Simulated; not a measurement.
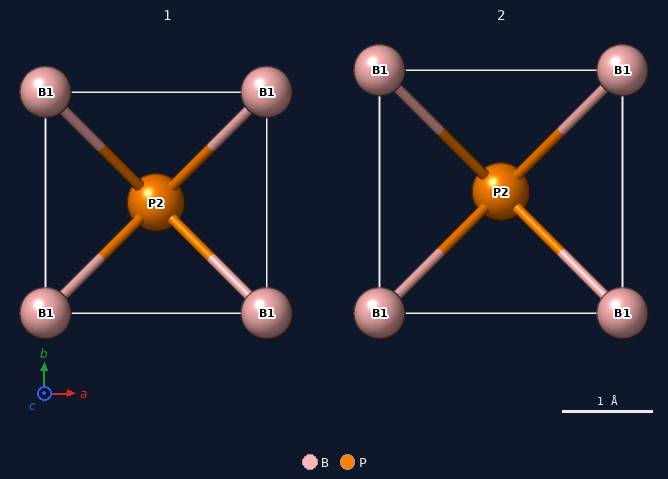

Two geometries of crystalline BP (built on the CsCl type), drawn at one scale. One is the start of a relaxation, the other its converged end. A ball-and-stick model of the cell of the calculation, seen along the c axis.

These are results of DFT, PBE, plane waves, PAW, not measurements. Set-up: plane-wave cutoff 420 eV; k-point mesh 10 × 10 × 10; occupations fermi dirac; smearing width 0.02 eV; no spin polarisation; cell and atoms relaxed; force threshold 0.005 eV/Å.

**Which of the two is the end point?**

Structure 2 is the relaxed one. The energy falls by 386 meV per atom in 7 accepted moves (9 points after the start). All forces vanish by symmetry, so only the cell relaxes. The pressure goes from 65.43 to 0.00 GPa. At 2 points the geometry stayed and the basis and grid were re-selected for the new cell (energy shift of 7.0 meV per atom at most each time). No atom moves by more than 0.005 Å relative to the cell. The drawn cell changes as follows: a = b = c 2.475 → 2.718 Å (+9.8 %); the volume changes by +32.5 %. Some distances before and after: P2–P2 2.475 → 2.718 Å, B1–P2 2.143 → 2.354 Å. The space group stays Pm-3m (No. 221).

Time and hardware: the PBE relaxation behind this (2 atoms in its input) needed 4.6 s of wall time on 2 threads of Arm Neoverse V1, with a peak memory of 0.23 GiB. The command was `dft run input.yaml --threads 2 --pin off --max-ram 2211MiB --backend cpu --events-out ev --progress --plain --runs-dir out`. The host was shared, and the program was a development build.
